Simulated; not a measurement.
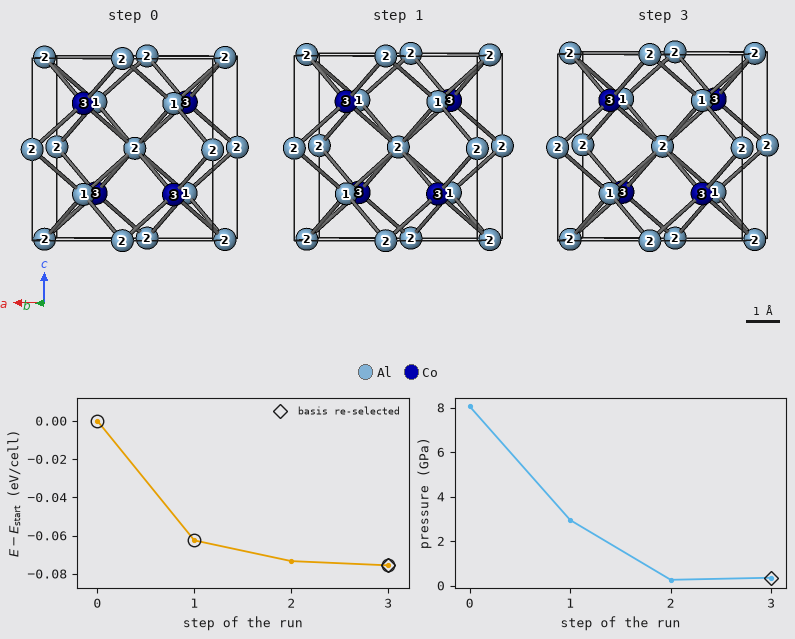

Frames of a relaxation of a crystal of Al₂Co (a generated structure, set up in F-43m) (coarse preliminary run), marked on the history of the run. Style: ball-and-stick. Shown: the conventional cell (4 times the calculation's cell), from a free direction. Lengths and directions refer to the drawn axes.

Method: DFT PBE, scalar-relativistic, plane waves, PAW.

The input:
```yaml
crystal:
  lattice:
    - [0.0, 2.80508022, 2.80508022]
    - [2.80508022, 0.0, 2.80508022]
    - [2.80508022, 2.80508022, 0.0]
  atoms:
    - { symbol: Al, position: [0.75, 0.75, 0.75] }
    - { symbol: Al, position: [0.5, 0.5, 0.5] }
    - { symbol: Co, position: [0.25, 0.25, 0.25], spin: 3.0 }
basis:
  ecutwfc: 420
kpoints:
  mp_grid: { grid: [6, 6, 6] }
hamiltonian:
  xc: pbe
scf:
  occupations: { method: gaussian, width: 0.1 }
  lower_state_search: "off"
output:
  forces: true
  stress: true
  eigenvalues: true
  populations: true
magnetization:
  spin_polarized: true
relax:
  adjacent_minimum: "off"
  f_tol: 0.04
  max_steps: 70
  cell: { stress_tol: 0.4 }
```

Command:
```bash
dft run input.yaml --threads 1 --pin off --max-ram 2560MiB --backend cpu --events-out ev --progress --plain --runs-dir out
```

> What happens along the run?

No atom moves by more than 0.005 Å relative to the cell. The volume changes by +6.9 %, with a = b = c 5.610 → 5.736 Å (+2.2 %). Among the contacts that change: Al2–Co3 2.429 → 2.484 Å, Al1–Al2 2.429 → 2.484 Å. The space group stays F-43m (No. 216). After 2 accepted moves (3 points after the start) the energy has fallen by 75.6 meV per cell of the calculation. All forces vanish by symmetry, so only the cell relaxes. The pressure goes from 8.05 to 0.35 GPa. The SCF was repeated once at an unchanged geometry on a basis and grid sized afresh for the cell, which shifted the energy by 2.2 meV per cell of the calculation at most. The program noted that the starting moments weren't kept. The run took 17 s on 1 thread of Arm Neoverse V2 (shared host), peak memory 0.31 GiB. Energy changes below include the shifts from bases selected anew. From step 0 to 1: volume +4.3 %, energy −62.5 meV per cell of the calculation. From step 1 to 3: volume +2.5 %, energy −13.1 meV per cell of the calculation.

```csv
step,"E − E(0), meV/atom","pressure, GPa","volume, Å³/atom",note
0,0.00,8.05,14.714,
1,-20.85,2.94,15.340,
2,-24.46,0.26,15.726,
3,-25.20,0.35,15.726,"same geometry, new basis"
```
